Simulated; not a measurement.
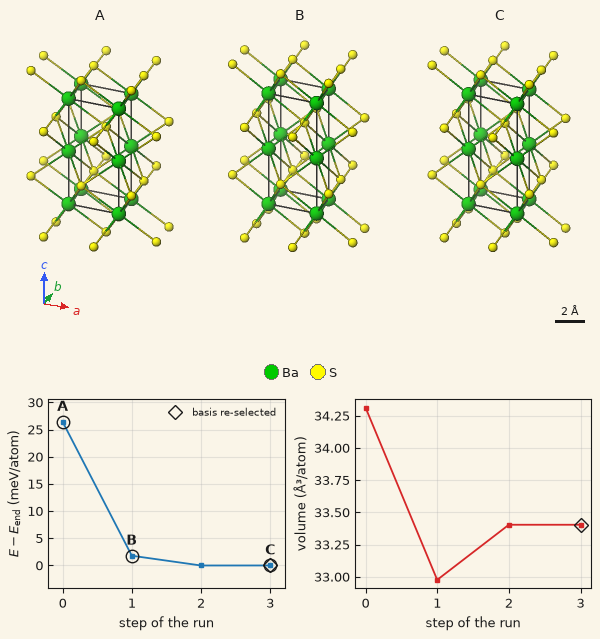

Frames of a relaxation of a crystal of BaS (built on the NiAs type), marked on the history of the run. The picture is a ball-and-stick view of the cell of the calculation, seen slightly off an axis.

These are results of DFT, PBE, plane waves, PAW, not measurements. Set-up: plane-wave cutoff 420 eV; k-point mesh 6 × 6 × 4; occupations fermi dirac; smearing width 0.02 eV; no spin polarisation; cell and atoms relaxed; force threshold 0.005 eV/Å.

> Describe the path.

The atoms keep their places relative to the cell (all moves are under 0.005 Å). The volume changes by −2.6 %, with a = b 4.598 → 4.446 Å (−3.3 %), c 7.495 → 7.804 Å (+4.1 %). Near-neighbour distances that change, for instance: Ba–S 3.250 → 3.224 Å. Bond angles that change, for instance: Ba–S–Ba 70.4° → 74.5°, S–Ba–S 90.1° → 87.2°, S–Ba–S 89.9° → 92.8°. The space group stays P6_3/mmc (No. 194). After 2 accepted moves (3 points after the start) the energy has fallen by 26.4 meV per atom. All forces vanish by symmetry, so only the cell relaxes. Pressure: −0.90 GPa at the start and −0.01 GPa at the end. The SCF was repeated once at an unchanged geometry on a basis and grid sized afresh for the cell, which shifted the energy by less than 0.05 meV per atom at most. From step 0 to 1: volume −3.9 %, energy −24.6 meV per atom. From step 1 to 3: volume +1.3 %, energy −1.8 meV per atom.

The PBE relaxation behind this (4 atoms in its input) took 24 s (wall time) on 2 threads of Intel Xeon at 2.5 GHz (Skylake/Cascade Lake), with a peak memory of 0.45 GiB. Command: `dft run input.yaml --threads 2 --pin off --max-ram 2211MiB --backend cpu --events-out ev --progress --plain --runs-dir out`. The host was shared, so the time is rough. The program was a development build.
